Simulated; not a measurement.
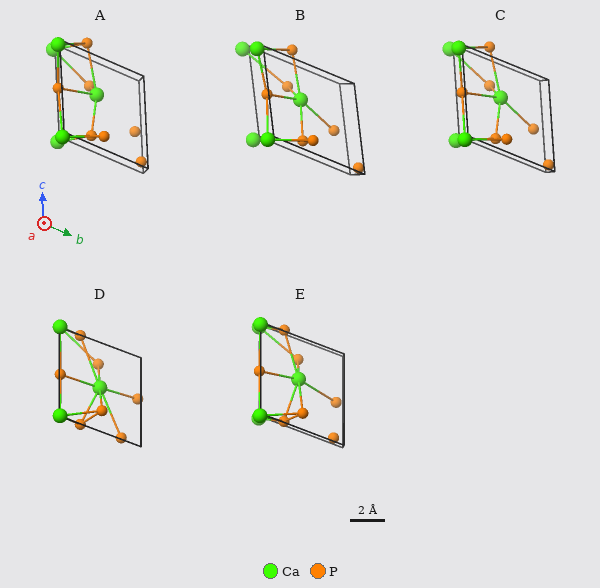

5 geometries from one relaxation of crystalline CaP₃ (built on the ReO3-167 type type), in shuffled order. The picture is a ball-and-stick view of the cell of the calculation, seen along the a axis.

Case: shaken.

Computed with DFT, PBEsol, plane waves, PAW. (plane-wave cutoff 420 eV; k-point mesh 4 × 4 × 4; occupations fermi dirac; smearing width 0.05 eV; no spin polarisation; cell and atoms relaxed; force threshold 0.01 eV/Å; at most 120 steps)

Order the frames from highest to lowest energy.

Answer. D, E, A, C, B. They are steps 0, 5, 10, 24, 42, at +2.241 eV per cell of the calculation, +0.872 eV per cell of the calculation, +0.197 eV per cell of the calculation, +85.4 meV per cell of the calculation relative to the last. The energy falls by 2.241 eV per cell of the calculation in 30 accepted moves (42 points after the start). Largest force component: 0.82 eV/Å at the start, 0.0068 eV/Å at the end. The pressure goes from 3.20 to 0.01 GPa. The line search rejected the trial steps at points 9, 15, 18, 20, 29, 31, 33, 36 and more of the run, counted from 0. At 3 points the geometry stayed and the basis and grid were re-selected for the new cell (energy shift of 31.7 meV per cell of the calculation at most each time). The largest move relative to the cell is that of a P atom, 1.41 Å roughly along [1 3 1]. Largest moves by element: P 1.41 Å, Ca 0.92 Å. The volume changes by +19.6 %, with a 5.296 → 5.695 Å (+7.5 %), b 5.380 → 5.904 Å (+9.7 %), c 5.479 → 5.645 Å (+3.0 %), α 105.2° → 115.9°, β 105.1° → 106.0°, γ 104.8° → 88.5°. Some distances before and after: Ca–P 3.255 → 5.426 Å, P–P 2.364 → 4.325 Å, P–P 2.465 → 4.066 Å, Ca–P 2.787 → 4.305 Å. Near contacts open, among them: Ca–P (2.79 → 4.31 Å), Ca–P (2.83 → 4.01 Å). Among the angles between lasting bonds that change: Ca–P–P 76.0° → 123.5°, Ca–P–P 56.0° → 101.4°, Ca–P–P 99.4° → 137.1°. The space group stays P1 (No. 1). Cost: 3 min on 4 threads of Arm Neoverse V2, with other jobs on the host, peak memory 0.52 GiB.
